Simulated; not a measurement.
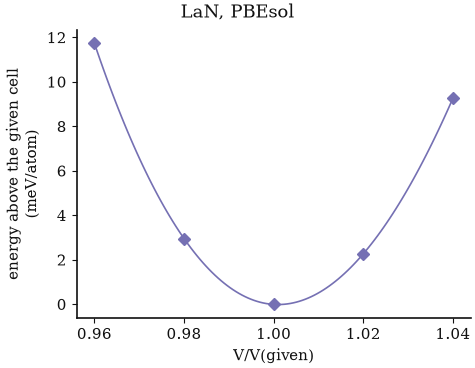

The plot gives the computed energy above the given cell against V/V(given) for LaN, space group Pm-3m (No. 221) (cell built by us, not taken from a database).

The given structure:
```
CELL_PARAMETERS angstrom
3.12259 0.00000 0.00000
0.00000 3.12259 0.00000
0.00000 0.00000 3.12259
ATOMIC_POSITIONS crystal
La 0.00000 0.00000 0.00000
N 0.50000 0.50000 0.50000
```

How it was computed, with an electronic-structure code: plane-wave density functional theory, PAW datasets, Gaussian smearing 0.05 eV: equation of state, the given cell scaled in volume with shape and atoms relaxed at each volume (as far as symmetry leaves them free); third-order Birch-Murnaghan fit. Level: PBEsol, no spin polarisation.

- PAW set: soft_2
- wave cutoff: 420 eV
- k mesh: 10×10×10

V(given) is 15.22 Å³/atom.

This calculation gives: equilibrium volume 15.24 Å³/atom and bulk modulus 137 GPa.

Now N is replaced by Si on all its sites, which gives LaSi in the same structure. The second calculation uses k mesh 8×8×8. How do these quantities change?

The equilibrium volume rises from 15.24 to 24.50 Å³/atom (+61 %) and the bulk modulus falls from 137 to 68 GPa (−50 %).

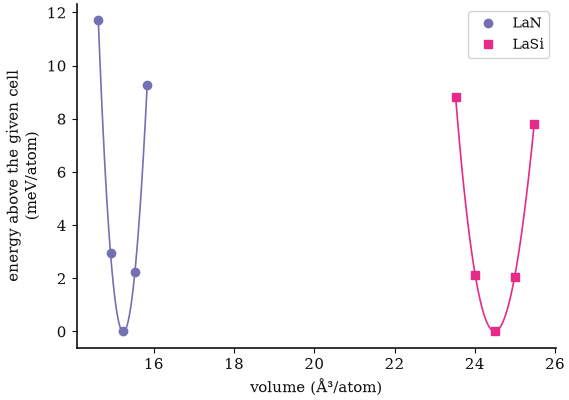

The two results together.

For LaN, limits of the calculation: a displaced or strained cell of this compound lies below its relaxed cell.

V0 and the bulk modulus come from third-order Birch–Murnaghan fits.

Timing: 10 of the runs behind this (PBEsol single point; inputs of 2 atoms) took 1.1 to 2.8 s of wall time each (median 1.1 s), on 4 threads (processor not recorded). The program was a development build.
